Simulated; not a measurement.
## Dielectric response of SiO2 (110) films

Wanted: ε of rutile SiO2 (110) by finite fields on slabs, and the band edges against the vacuum where run.

Main program and level: unnamed code; plane-wave DFT, PBE, built-in PAW, in the first sound run; inputs show where later runs differ.

**1. The starting structure**

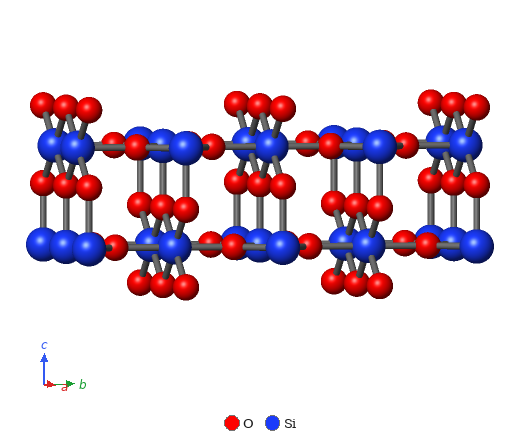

The cell as given, from the side, with the c axis up (oxygen red, silicon blue). 2×2×1 cells are drawn. Some periodic images of atoms are drawn too.

The cell holds 12 atoms: 8 O and 4 Si. Cell: a = 2.670 Å, b = 5.911 Å, c = 23.249 Å, α = 90.0°, β = 90.0°, γ = 90.0°. It derives from SiO2 (rutile SiO2). Vacuum lies along c.

Structure file:

```cif
data_structure
_symmetry_space_group_name_H-M 'P 1'
_symmetry_Int_Tables_number 1
_cell_length_a 2.6700
_cell_length_b 5.9114
_cell_length_c 23.2493
_cell_angle_alpha 90.000
_cell_angle_beta 90.000
_cell_angle_gamma 90.000
_cell_volume 366.96
loop_
_atom_site_label
_atom_site_type_symbol
_atom_site_fract_x
_atom_site_fract_y
_atom_site_fract_z
_atom_site_occupancy
O1 O 0.00000 0.50000 0.38711 1
Si2 Si 0.00000 0.00000 0.43643 1
Si3 Si 0.50000 0.50000 0.43643 1
O4 O 0.50000 0.80600 0.43643 1
O5 O 0.50000 0.19400 0.43643 1
O6 O 0.00000 0.50000 0.48576 1
O7 O 0.00000 0.00000 0.51424 1
Si8 Si 0.00000 0.50000 0.56357 1
Si9 Si 0.50000 0.00000 0.56357 1
O10 O 0.50000 0.30600 0.56357 1
O11 O 0.50000 0.69400 0.56357 1
O12 O 0.00000 0.00000 0.61289 1
```

**2. Relaxation, 12 atoms, units 2**

The structure is relaxed first, because levels and dipoles at a surface follow the positions of the outer atoms.

The input, input.yaml:

```yaml
crystal:
  lattice:
    - [2.67, 0.0, 0.0]
    - [0.0, 5.91141269, 0.0]
    - [0.0, 0.0, 23.2493344694]
  atoms:
    - { symbol: O, position: [0.0, 0.5, 0.3871078551] }
    - { symbol: Si, position: [0.0, 0.0, 0.4364346031] }
    - { symbol: Si, position: [0.5, 0.5, 0.4364346031] }
    - { symbol: O, position: [0.5, 0.806, 0.4364346031] }
    - { symbol: O, position: [0.5, 0.194, 0.4364346031] }
    - { symbol: O, position: [0.0, 0.5, 0.4857613511] }
    - { symbol: O, position: [0.0, 0.0, 0.5142386489] }
    - { symbol: Si, position: [0.0, 0.5, 0.5635653969] }
    - { symbol: Si, position: [0.5, 0.0, 0.5635653969] }
    - { symbol: O, position: [0.5, 0.306, 0.5635653969] }
    - { symbol: O, position: [0.5, 0.694, 0.5635653969] }
    - { symbol: O, position: [0.0, 0.0, 0.6128921449] }
kpoints:
  mp_grid: { grid: [10, 6, 1] }
hamiltonian:
  xc: pbe
scf:
  occupations: { method: fixed }
  convergence: { dr2_threshold: 1.0e-09 }
efield:
  axis: 3
  dipole_correction: true
  ramp_position: 0.97
  ramp_width: 0.06
relax:
  f_tol: 0.003
  max_steps: 100
output:
  write_potential: true
  write_density: true
  volumetric_format: npy
```

Run with:

```bash
dft run input.yaml --threads 4 --pin off --max-ram 16384MiB --backend cpu --events-out ev --progress --plain --runs-dir out
```

Numbers of over 12 decimals in the logs are rounded to 6 here.

The program printed:

```text
Engine: dft, aarch64-unknown-linux-gnu
Pseudopotentials: kind: paw
Pseudopotential: O, paw, valence charge 6, recommended cutoff 420 eV (normal), O.paw
Pseudopotential: Si, paw, valence charge 4, recommended cutoff 420 eV (normal), Si.paw
Functional definition: PBE
  parameter kappa = 0.804
  parameter beta = 0.066725
  exchange = pbe_x(kappa = kappa, mu = beta*pi^2/3)
  correlation = pbe_c(beta = beta)
Crystal: 12 atoms, lattice volume = 366.955 Å³
Basis set: ecut = 420 eV, 7207 PW (Γ), exchange–correlation on 36×80×320 points (8 copies of the dense FFT grid, shifted against one another)
Bands: 44, of which v1, the nominal top of the filled ones, is band 32 counted from 1 (31 counted from 0)
Symmetry: 4 space group operations
k-points: 24 of 60
Non-local potential: O, projectors of the file, l = 0: 2, l = 1: 2, l = 2: 1
Non-local potential: Si, projectors of the file, l = 0: 2, l = 1: 2, l = 2: 2
PAW form: soft (Blöchl's): semilocal exchange-correlation on the pseudo side does not see the compensation charge
PAW one-centre angular grid: O, 110 points (default); XC on 64 Gauss nodes
PAW one-centre angular grid: Si, 110 points (default); XC on 64 Gauss nodes
Initial density: superposition of atomic densities (neutral atoms: chi_scale 0, normalization atom), corrected by the library's trained network
Initial wavefunctions: pseudopotential atomic-orbital guess
Functional: x = pbe(κ = 0.804, μ = 0.219515), c = pbe(β = 0.066725)
SCF iter   1: F=—  HF=-7089.835230 eV  |F-HF|=—  |Δ(HF+E_count)|=         —  Δρ=7.17e-3  dr2=3.60e-1  ethr=1.77e-3  p=0.000 e·Å  D=8.02e-15 V/Å  ΔV_dip=-0.00 eV  dr2_dipole=8.19e-10  V_vac-E_F(+/−)=6.86/6.86 eV  ⟨swp⟩=5.2  Hψ=5184  notcnv=0  defer=240
efield: sawtooth ramp at fractional position 0.9700 (set: `efield.ramp_position`, or a place that a band, a saddle search or an elastic batch's reference lends), width 0.0600; the density the first Hamiltonian is built on has a dipole p = 0.000 e·Å; the dipole correction subtracts the counter field D = 8.02e-15 V/Å, which shifts the + side's vacuum level by -0.00 eV against the − side's; the planar-averaged density in the ramp window peaks in size at 2.0e-6 e/Å³
preconditioner: auto → Resta (q_TF=auto, 2.039 Å⁻¹)  ε∞=1.9  [insulator: Δε(μ)=1.716 eV  Ē_g=16.201 eV  n_scr=40 (ndim 8)  ℏωp=15.5 eV  f_vac=0.684  ε∞_Penn≈1.9  vacuum switching on, ρ_ref=1.9e-2 e/Å³]
SCF iter   2: F=—  HF=-7089.752646 eV  |F-HF|=—  |Δ(HF+E_count)|=   8.26e-2  Δρ=5.62e-3  dr2=7.11e-2  ethr=5.62e-4  p=-0.000 e·Å  D=-7.43e-6 V/Å  ΔV_dip=0.00 eV  dr2_dipole=8.12e-10  V_vac-E_F(+/−)=6.90/6.90 eV  ⟨swp⟩=2.3  Hψ=2030  notcnv=0  defer=240
density mixer auto → msr1: gapped (density of states about μ 0.21 of a free-electron gas's, 40 screened modes)
SCF iter   3: F=—  HF=-7089.737531 eV  |F-HF|=—  |Δ(HF+E_count)|=   1.51e-2  Δρ=1.47e-3  dr2=7.78e-3  ethr=1.11e-4  p=-0.000 e·Å  D=-2.22e-6 V/Å  ΔV_dip=0.00 eV  dr2_dipole=3.88e-11  V_vac-E_F(+/−)=6.99/6.99 eV  ⟨swp⟩=2.2  Hψ=1911  notcnv=0  defer=240
SCF iter   4: F=—  HF=-7089.735741 eV  |F-HF|=—  |Δ(HF+E_count)|=   1.79e-3  Δρ=5.48e-4  dr2=6.28e-4  ethr=1.22e-5  p=0.000 e·Å  D=1.07e-6 V/Å  ΔV_dip=-0.00 eV  dr2_dipole=9.70e-13  V_vac-E_F(+/−)=7.02/7.02 eV  ⟨swp⟩=3.2  Hψ=1804  notcnv=0  defer=240
SCF iter   5: F=—  HF=-7089.735794 eV  |F-HF|=—  |Δ(HF+E_count)|=   5.26e-5  Δρ=1.33e-4  dr2=3.27e-5  ethr=9.81e-7  p=0.000 e·Å  D=8.43e-7 V/Å  ΔV_dip=-0.00 eV  dr2_dipole=2.90e-11  V_vac-E_F(+/−)=7.04/7.04 eV  ⟨swp⟩=2.0  Hψ=1703  notcnv=0  defer=240
SCF iter   6: F=—  HF=-7089.735800 eV  |F-HF|=—  |Δ(HF+E_count)|=   6.24e-6  Δρ=4.42e-5  dr2=3.06e-6  ethr=5.11e-8  p=-0.000 e·Å  D=-7.26e-7 V/Å  ΔV_dip=0.00 eV  dr2_dipole=8.96e-12  V_vac-E_F(+/−)=7.04/7.04 eV  ⟨swp⟩=2.9  Hψ=2244  notcnv=0  defer=240
SCF iter   7: F=—  HF=-7089.735742 eV  |F-HF|=—  |Δ(HF+E_count)|=   5.77e-5  Δρ=1.02e-5  dr2=2.26e-7  ethr=4.78e-9  p=0.000 e·Å  D=7.15e-7 V/Å  ΔV_dip=-0.00 eV  dr2_dipole=1.93e-11  V_vac-E_F(+/−)=7.04/7.04 eV  ⟨swp⟩=2.1  Hψ=1708  notcnv=0  defer=240
SCF iter   8: F=—  HF=-7089.735742 eV  |F-HF|=—  |Δ(HF+E_count)|=   7.97e-8  Δρ=3.65e-6  dr2=3.21e-8  ethr=3.52e-10  p=-0.000 e·Å  D=-5.92e-7 V/Å  ΔV_dip=0.00 eV  dr2_dipole=8.31e-12  V_vac-E_F(+/−)=7.04/7.04 eV  ⟨swp⟩=2.7  Hψ=2096  notcnv=0  defer=240
SCF iter   9: F=—  HF=-7089.735742 eV  |F-HF|=—  |Δ(HF+E_count)|=   2.20e-9  Δρ=8.94e-7  dr2=1.22e-9  ethr=5.01e-11  p=0.000 e·Å  D=7.45e-8 V/Å  ΔV_dip=-0.00 eV  dr2_dipole=3.21e-13  V_vac-E_F(+/−)=7.04/7.04 eV  ⟨swp⟩=2.3  Hψ=1691  notcnv=0  defer=240
SCF iter  10: F=-7089.735742 eV  HF=-7089.735742 eV  |F-HF|=2.00e-10  |Δ(HF+E_count)|=   2.41e-9  Δρ=2.13e-7  dr2=1.21e-10  ethr=1.56e-12  p=-0.000 e·Å  D=-1.58e-7 V/Å  ΔV_dip=0.00 eV  dr2_dipole=1.04e-12  V_vac-E_F(+/−)=7.04/7.04 eV  ⟨swp⟩=9.7  Hψ=7098  notcnv=0
SCF 1 converged in 10 iterations: F = -7089.735742 eV  dr2 = 1.21e-10
  greatest PAW one-centre occupation: 0.865 electrons in one spin orbital (limit 2), on the O atom at site 10 (counted from 0), in its partial waves of l = 0
relax step   1: F+E_penalty+E_count = -7089.73574242 eV  Δ(F+E_penalty+E_count) = +0.000e0 eV  max|allowed force component| = 5.304e0 eV/Å  Δτ_max = 0.0000 Å  (10 SCF iters, accepted)
Initial density: handed on by an earlier stage of this run
Initial wavefunctions: those handed on with the density
iter 1 solved again at ethr=9.18e-4 eV; its pass at ethr=3.10e-3 eV (dr2=5.87e-1 eV) is discarded
SCF iter   1: F=—  HF=-7091.562025 eV  |F-HF|=—  |Δ(HF+E_count)|=         —  Δρ=1.39e-2  dr2=5.88e-1  ethr=9.18e-4  p=-0.000 e·Å  D=-1.58e-7 V/Å  ΔV_dip=0.00 eV  dr2_dipole=1.75e-12  V_vac-E_F(+/−)=7.28/7.28 eV  ⟨swp⟩=1.0  Hψ=4785  notcnv=0  defer=240
efield: sawtooth ramp at fractional position 0.9700 (set: `efield.ramp_position`, or a place that a band, a saddle search or an elastic batch's reference lends), width 0.0600; the density the first Hamiltonian is built on has a dipole p = -0.000 e·Å; the dipole correction subtracts the counter field D = -1.58e-7 V/Å, which shifts the + side's vacuum level by +0.00 eV against the − side's; the planar-averaged density in the ramp window peaks in size at 3.5e-6 e/Å³
preconditioner: auto → Resta (q_TF=auto, 2.039 Å⁻¹)  ε∞=1.9  [insulator: Δε(μ)=2.432 eV  Ē_g=16.442 eV  n_scr=40 (ndim 8)  ℏωp=15.5 eV  f_vac=0.684  ε∞_Penn≈1.9  vacuum switching on, ρ_ref=2.0e-2 e/Å³]
[...]
SCF 3 converged in 10 iterations: F = -7092.393530 eV  dr2 = 8.51e-10
  greatest PAW one-centre occupation: 0.867 electrons in one spin orbital (limit 2), on the O atom at site 0 (counted from 0), in its partial waves of l = 0
relax step   3: F+E_penalty+E_count = -7092.39353041 eV  Δ(F+E_penalty+E_count) = -9.830e-1 eV  max|allowed force component| = 1.493e0 eV/Å  Δτ_max = 0.1761 Å  (10 SCF iters, accepted)
[...]
relax step   4: F+E_penalty+E_count = -7092.46787889 eV  Δ(F+E_penalty+E_count) = -7.435e-2 eV  max|allowed force component| = 8.268e-1 eV/Å  Δτ_max = 0.0838 Å  (10 SCF iters, accepted)
[...]
relax step   5: F+E_penalty+E_count = -7092.52635324 eV  Δ(F+E_penalty+E_count) = -5.847e-2 eV  max|allowed force component| = 9.997e-2 eV/Å  Δτ_max = 0.0457 Å  (9 SCF iters, accepted)
[...]
relax step   6: F+E_penalty+E_count = -7092.52687306 eV  Δ(F+E_penalty+E_count) = -5.198e-4 eV  max|allowed force component| = 1.625e-2 eV/Å  Δτ_max = 0.0026 Å  (7 SCF iters, accepted)
[...]
relax step   7: F+E_penalty+E_count = -7092.52689255 eV  Δ(F+E_penalty+E_count) = -1.949e-5 eV  max|allowed force component| = 3.356e-3 eV/Å  Δτ_max = 0.0007 Å  (6 SCF iters, accepted)
SCF iter   1: F=—  HF=-7092.526950 eV  |F-HF|=—  |Δ(HF+E_count)|=         —  Δρ=1.68e-5  dr2=1.40e-6  ethr=1.40e-8  p=-0.000 e·Å  D=-6.31e-8 V/Å  ΔV_dip=0.00 eV  dr2_dipole=6.29e-14  V_vac-E_F(+/−)=8.14/8.14 eV  ⟨swp⟩=2.2  Hψ=2096  notcnv=0  defer=181
efield: sawtooth ramp at fractional position 0.9700 (set: `efield.ramp_position`, or a place that a band, a saddle search or an elastic batch's reference lends), width 0.0600; the density the first Hamiltonian is built on has a dipole p = -0.000 e·Å; the dipole correction subtracts the counter field D = -6.31e-8 V/Å, which shifts the + side's vacuum level by +0.00 eV against the − side's; the planar-averaged density in the ramp window peaks in size at 4.2e-6 e/Å³
SCF iter   2: F=—  HF=-7092.526894 eV  |F-HF|=—  |Δ(HF+E_count)|=   5.65e-5  Δρ=8.02e-6  dr2=1.15e-7  ethr=2.18e-9  p=0.000 e·Å  D=5.86e-9 V/Å  ΔV_dip=-0.00 eV  dr2_dipole=2.32e-15  V_vac-E_F(+/−)=8.14/8.14 eV  ⟨swp⟩=2.3  Hψ=1917  notcnv=0  defer=182  κ⁻¹=1.0e0(r=1)
density mixer auto → broyden: gapped, where msr1 would fit the directions that read negative (density of states about μ 0.00 of a free-electron gas's, 40 screened modes)
SCF iter   3: F=—  HF=-7092.526893 eV  |F-HF|=—  |Δ(HF+E_count)|=   1.58e-8  Δρ=3.52e-6  dr2=1.96e-8  ethr=1.80e-10  p=-0.000 e·Å  D=-9.28e-9 V/Å  ΔV_dip=0.00 eV  dr2_dipole=1.01e-15  V_vac-E_F(+/−)=8.14/8.14 eV  ⟨swp⟩=2.6  Hψ=1961  notcnv=0  defer=182  κ⁻¹=9.7e-2(r=2)
SCF iter   4: F=—  HF=-7092.526893 eV  |F-HF|=—  |Δ(HF+E_count)|=  7.46e-10  Δρ=1.41e-6  dr2=2.08e-9  ethr=3.06e-11  p=-0.000 e·Å  D=-1.75e-9 V/Å  ΔV_dip=0.00 eV  dr2_dipole=7.23e-16  V_vac-E_F(+/−)=8.14/8.14 eV  ⟨swp⟩=2.2  Hψ=1517  notcnv=0  defer=182  κ⁻¹=3.0e-3(r=3)
SCF iter   5: F=-7092.526893 eV  HF=-7092.526893 eV  |F-HF|=2.09e-11  |Δ(HF+E_count)|=  3.83e-10  Δρ=2.30e-7  dr2=7.87e-11  ethr=1.56e-12  p=-0.000 e·Å  D=-1.27e-8 V/Å  ΔV_dip=0.00 eV  dr2_dipole=8.22e-14  V_vac-E_F(+/−)=8.14/8.14 eV  ⟨swp⟩=9.0  Hψ=6845  notcnv=0
SCF 8 converged in 5 iterations: F = -7092.526893 eV  dr2 = 7.87e-11
relax step   8: F+E_penalty+E_count = -7092.52689349 eV  Δ(F+E_penalty+E_count) = -9.344e-7 eV  max|allowed force component| = 2.034e-4 eV/Å  Δτ_max = 0.0002 Å  (5 SCF iters, accepted)
NSCF: frozen V_eff on 24 k-points
the search or the solves at the SCF's close seem to have found levels that the self-consistency loop had missed (the run counts 1). By its estimate they hold under 1e-12 electrons; where the run keeps them, the occupations were computed again with them
WARN: The output density's exchange-correlation potential varies sharply where the density is thin. Do not read a vacuum level from v_tot or v_xc, or from such a field of the output density. On a cell that repeats whose density bears no net charge and no dipole along the vacuum's axis use v_es (v_loc + v_h of the components); under efield.dipole_correction with no amplitude use v_es + v_field, which holds any externa [...]
SCF converged after 5 iterations
Stability not checked: this state was not tested for a lower state beside it, because the mixer in use, unlike msr1, does not test its closes by its own steps (another_mixer; see scf.mixing.algorithm and scf.lower_state_search)
Free energy (F): -7092.526893 eV
Harris-Foulkes:  -7092.526893 eV  (|F-HF|=2.09e-11)
Internal energy: -7092.526893 eV  (E = F + TS)
E sigma→0 (E₀):  -7092.526893 eV
Fermi energy:    -3.407095 eV
Dipole field:    D = 0.000000 V/Å  (p = 0.000001 e·Å, saw-weighted, corrected)
Work function:   Φ+ = 8.1433 eV   Φ− = 8.1433 eV
Levels:          The Fermi level and band energies are counted from a zero that moves with the ramp; work functions are not
--- Per-component energies (eV) ---
  E_band       = -714.638274
  E_kinetic    = 1611.849794
  E_local      = -51792.573481  (includes V_loc(G=0)·N_el)
  E_nonlocal   = 473.454595
  E_hartree    = 25124.124191
  E_xc         = -819.945349
  E_vxc        = -953.366172  (∫ρ·V_xc dr)
  E_paw        = -3320.978516  (= ΣΔE_a)
  E_vpaw       = -302.271251  (= ΣTr[D̂ρ^β])
  E_aug_tail   = 0.020316  (compensation charges beyond the density's cutoff)
  E_efield     = 0.000000  (sawtooth field / dipole correction)
  E_vefield    = 0.000000  (∫n·V_field dr)
  E_ewald      = 21631.521556
  E_smearing   = -0.000000  (= −TS)
  E_closure    = -0.000000  (closes the sum)
  Σ components = -7092.526893   (vs F -7092.526893, Δ=0.00e0)
--- Forces (eV/Å), atoms counted from 1 ---
  atom   1  O      0.00000000     0.00000000     0.00020338
  atom   2  Si     0.00000000     0.00000000     0.00008365
  atom   3  Si     0.00000000    -0.00000000    -0.00004927
  atom   4  O      0.00000000     0.00005882    -0.00012575
  atom   5  O      0.00000000    -0.00005882    -0.00012575
  atom   6  O      0.00000000    -0.00000000    -0.00017816
  atom   7  O      0.00000000     0.00000000     0.00017899
  atom   8  Si     0.00000000    -0.00000000    -0.00008457
  atom   9  Si     0.00000000     0.00000000     0.00004886
  atom  10  O      0.00000000     0.00005884     0.00012590
  atom  11  O      0.00000000    -0.00005884     0.00012590
  atom  12  O      0.00000000    -0.00000000    -0.00020309
  max |Σ_I F_I| component: 9.19e-8 eV/Å
--- Band table (eV; the first three rows and the last of 24) ---
  k-point 0: bands = [... 28 lower, -4.6974, -4.4630, -3.6344, -3.4071, 0.8803, 1.6308, 3.3575, 3.6753, ... 8 higher]
  k-point 1: bands = [... 28 lower, -4.7352, -4.4968, -3.7630, -3.5200, 1.0501, 1.6565, 3.4990, 3.7803, ... 8 higher]
  k-point 2: bands = [... 28 lower, -4.8118, -4.6057, -3.9662, -3.7865, 1.3974, 1.6976, 3.8178, 3.9825, ... 8 higher]
  k-point 23: bands = [... 28 lower, -4.4264, -4.4264, -3.9907, -3.9907, 2.7395, 2.7395, 4.2481, 4.2481, ... 8 higher]
--- Relaxed structure (8 steps of the walk, 8 accepted, 0 SCFs on fresh bases) ---
  F+E_penalty+E_count = -7092.52689349 eV   max|allowed force component| = 2.034e-4 eV/Å
  atoms:
    - { symbol: O, position: [0.0, 0.500000, 0.380236] }
    - { symbol: Si, position: [0.0, 2.1773674671738408e-18, 0.446436] }
    - { symbol: Si, position: [0.5, 0.500000, 0.422865] }
    - { symbol: O, position: [0.5, 0.813642, 0.430976] }
    - { symbol: O, position: [0.5, 0.186358, 0.430976] }
    - { symbol: O, position: [0.0, 0.500000, 0.481567] }
    - { symbol: O, position: [0.0, 9.094809262523357e-19, 0.518433] }
    - { symbol: Si, position: [0.0, 0.500000, 0.553564] }
    - { symbol: Si, position: [0.5, 2.9562908220025778e-18, 0.577135] }
    - { symbol: O, position: [0.5, 0.313642, 0.569024] }
    - { symbol: O, position: [0.5, 0.686358, 0.569024] }
    - { symbol: O, position: [0.0, 1.4941265063674472e-18, 0.619764] }
```

Wall time 50 s (4 threads of Arm Neoverse V2, shared host); peak memory 0.82 GiB; 3.3 min of CPU time.

Relaxation path:

| step | energy less that of the first step (eV) | largest force component (eV/Å) |
| --- | --- | --- |
| 1 | 0.0000 | 5.3040 |
| 2 | -1.6748 | 4.0814 |
| 3 | -2.6578 | 1.4926 |
| 4 | -2.7321 | 0.8268 |
| 5 | -2.7906 | 0.1000 |
| 6 | -2.7911 | 0.0162 |
| 7 | -2.7912 | 0.0034 |
| 8 | -2.7912 | 0.0002 |

The run keeps the 4 symmetry operations that it works with, so distortions that break them were not tested.

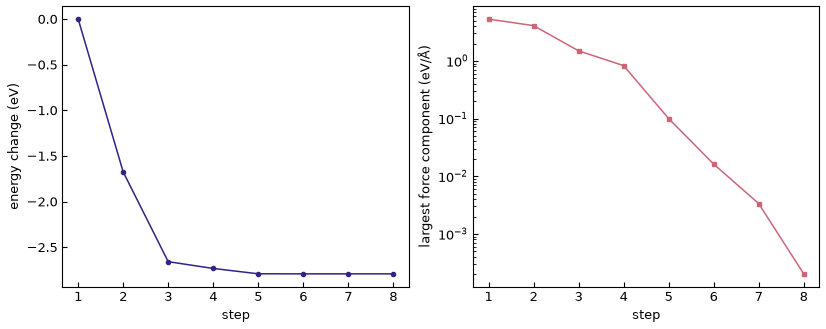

Energy and largest force along the relaxation.

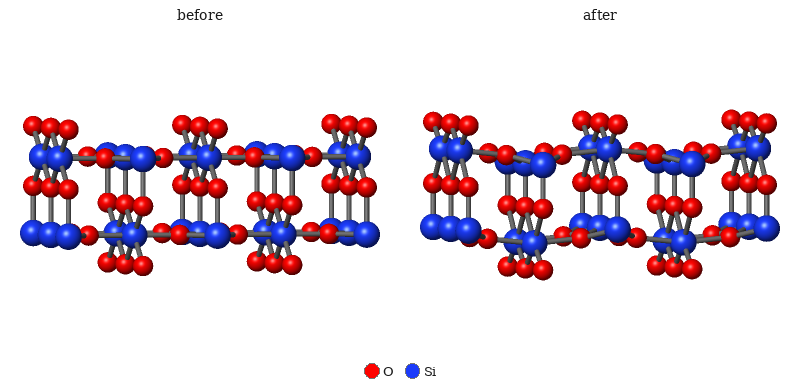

Before and after, at one scale.

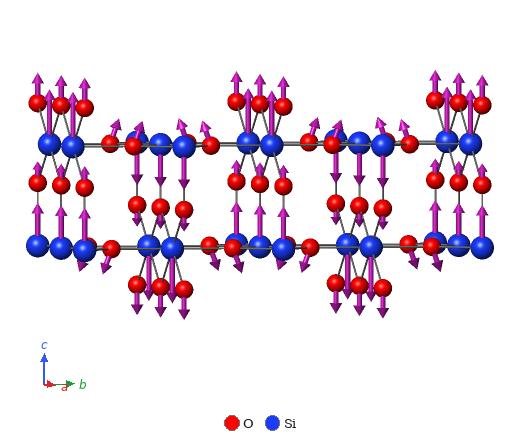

Displacements in the relaxation, exaggerated; the longest in the cell stands for 0.32 Å. 2×2×1 cells are drawn. Some periodic images of atoms are drawn too.

The atoms that moved most (Å):

| atom | dx | dy | dz | length |
| --- | --- | --- | --- | --- |
| Si9 | 0.000 | 0.000 | 0.315 | 0.315 |
| Si3 | 0.000 | 0.000 | -0.315 | 0.315 |
| Si2 | 0.000 | 0.000 | 0.233 | 0.233 |
| Si8 | 0.000 | 0.000 | -0.233 | 0.233 |
| O12 | 0.000 | 0.000 | 0.160 | 0.160 |
| O1 | 0.000 | 0.000 | -0.160 | 0.160 |
| O4 | 0.000 | 0.045 | -0.127 | 0.135 |
| O5 | 0.000 | -0.045 | -0.127 | 0.135 |

This step gave:

* gap on the k-mesh: 4.287 eV
* dipole along the normal: 5.52e-7 e·Å
* ionisation energy, upper face: 8.143 eV
* electron affinity, upper face: 3.856 eV

Running mean over 2.956 Å of the planar mean; the ramp of the sawtooth is left out. Electron's electrostatic potential energy less the highest filled level against z:

| z (Å) | electron's electrostatic potential energy less the highest filled level (eV) |
| --- | --- |
| 4 | 8.14 |
| 6 | 8.13 |
| 8 | 4.89 |
| 10 | -6.61 |
| 12 | -6.73 |
| 14 | -4.23 |
| 16 | 7.32 |
| 18 | 8.14 |
| 20 | 8.14 |

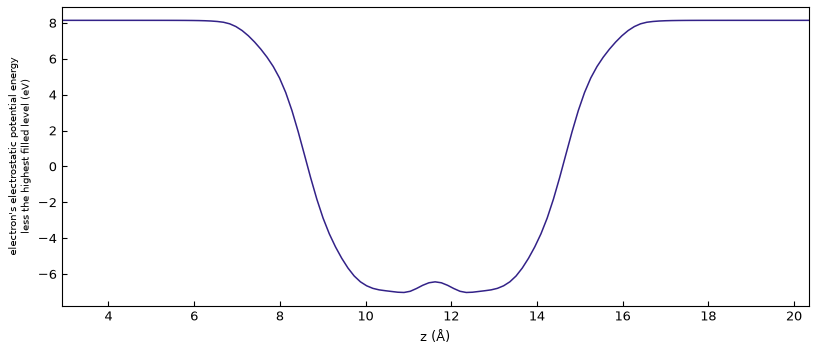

Electron's electrostatic potential energy less the highest filled level, plotted against z.

The relaxation took 8 steps and lowered the energy by 2.8 eV; the largest force on the free atoms ends at 2.0e-4 eV/Å.

The gap is 4.29 eV, with the valence edge 8.14 eV and the conduction edge 3.86 eV under the upper vacuum level.

[end of part 1 of 6]

[Logs are printed without paths, hosts, clocks, repeated set-up lines and the standing remarks that a program may print on its own settings, such as how far it seeks lower states.]

[Hosts, paths, dates, database ids (printed as entryN), source tags and the programs' standing remarks are cut or masked in the printed files.]

[Maps of the electrostatic potential energy from the program leave out the sawtooth potential of an applied field or a dipole correction, so their vacuum need not be flat; planar profiles and work functions include it.]
